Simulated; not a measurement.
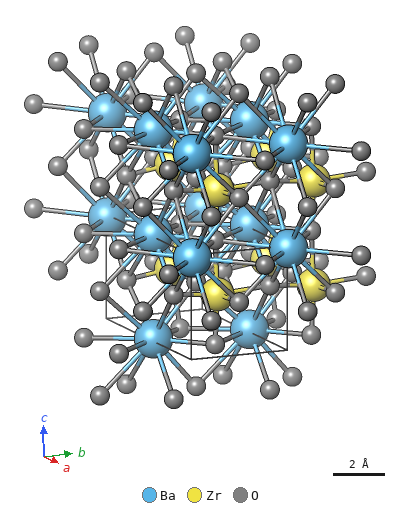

This is the input geometry for a relaxation of solid BaZrO₃ (built on the cubic perovskite type). The picture is a ball-and-stick view of the cell of the calculation, repeated 1 × 2 × 2 with one cell outlined, seen slightly off an axis.

Case: shaken.

These are results of an electronic-structure code, DFT, PBEsol, plane waves, PAW, not measurements.

Input
```yaml
crystal:
  lattice:
    - [8.3798673325, 0.005759981, -0.0045844881]
    - [0.0028799905, 4.1420056034, 0.0119897468]
    - [-0.0022922441, 0.0119897468, 4.2143252489]
  atoms:
    - { symbol: Ba, position: [0.0014610915, 0.0129408643, -0.0266108586] }
    - { symbol: Zr, position: [0.2457574011, 0.4570592314, 0.5355116801] }
    - { symbol: O, position: [0.2479664674, 0.5497836727, -0.0450194018] }
    - { symbol: O, position: [0.2438452291, -0.0036797732, 0.4676219962] }
    - { symbol: O, position: [-0.0028524585, 0.5012827774, 0.5047812922] }
    - { symbol: Ba, position: [0.5077348737, 0.0429064759, 0.0025006381] }
    - { symbol: Zr, position: [0.7317506392, 0.5103199786, 0.4742256222] }
    - { symbol: O, position: [0.7427144385, 0.4765463527, 0.0019709041] }
    - { symbol: O, position: [0.7613878868, 0.0296061271, 0.5241255908] }
    - { symbol: O, position: [0.5088398305, 0.4857767884, 0.5082884796] }
kpoints:
  mp_grid: { grid: [2, 4, 4] }
hamiltonian:
  xc: pbesol
scf:
  occupations: { method: fermi_dirac, width: 0.05 }
relax:
  f_tol: 0.01
  cell: {}
  max_steps: 120
```

Run as
```bash
dft run input.yaml --threads 2 --pin off --max-ram 2211MiB --backend cpu --events-out ev --progress --plain --runs-dir out
```

> What does the optimiser find from here?

The largest move relative to the cell is that of Zr2, 0.27 Å roughly along [0 1 −1]. Largest moves by element: Zr 0.27 Å, O 0.25 Å, Ba 0.17 Å. The drawn cell changes as follows: a 8.380 → 8.362 Å (−0.2 %), b 4.142 → 4.181 Å (+0.9 %), c 4.214 → 4.181 Å (−0.8 %), α 89.7° → 90.0°; the volume changes by −0.1 %. Some distances before and after: Zr2–O3 2.474 → 2.090 Å, Ba1–Zr2 3.311 → 3.621 Å, Ba6–O8 2.667 → 2.956 Å, Zr2–O3 (another image) 1.811 → 2.090 Å. Bond angles that change, for instance: Zr2–O3–Zr2 158.8° → 180.0°, O3–Zr2–O3 158.8° → 180.0°, O3–Zr2–O4 111.1° → 90.0°. The space group (tolerance 0.01 Å) goes from P1 (No. 1) to Pm-3m (No. 221). After 5 accepted moves (7 points after the start) the energy has fallen by 160 meV per atom. Largest force component: 4.9 eV/Å at the start, 0.00024 eV/Å at the end. Pressure: 5.90 GPa at the start and 0.00 GPa at the end. The SCF was repeated twice at an unchanged geometry on a basis and grid sized afresh for the cell, which shifted the energy by 0.1 meV per atom at most.

The structure at the end:

```xyz
10
Lattice="8.3617 0.0000 0.0000 0.0000 4.1808 0.0000 0.0000 0.0000 4.1809" Properties=species:S:1:pos:R:3 pbc="T T T"
Ba    8.3522    0.0263    4.1589
Zr    2.0809    2.1166    2.0685
O     2.0809    2.1165    4.1589
O     2.0809    0.0261    2.0684
O     8.3522    2.1165    2.0684
Ba    4.1713    0.0263    4.1589
Zr    6.2618    2.1167    2.0684
O     6.2618    2.1165    4.1589
O     6.2618    0.0262    2.0684
O     4.1713    2.1165    2.0684
```

After the run, drawn alike:

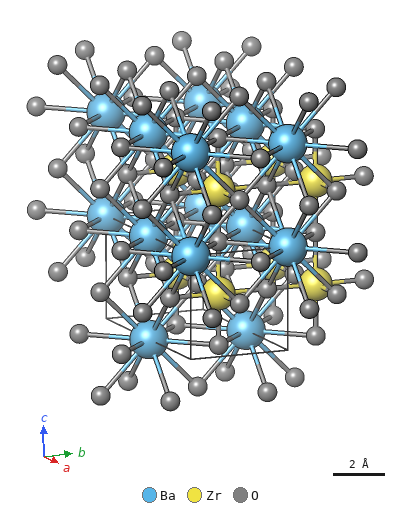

Time and hardware: the PBEsol relaxation behind this (10 atoms in its input) needed 58 s of wall time on 2 threads of Arm Neoverse V1, with a peak memory of 0.46 GiB. The host was shared, and the program was a development build.
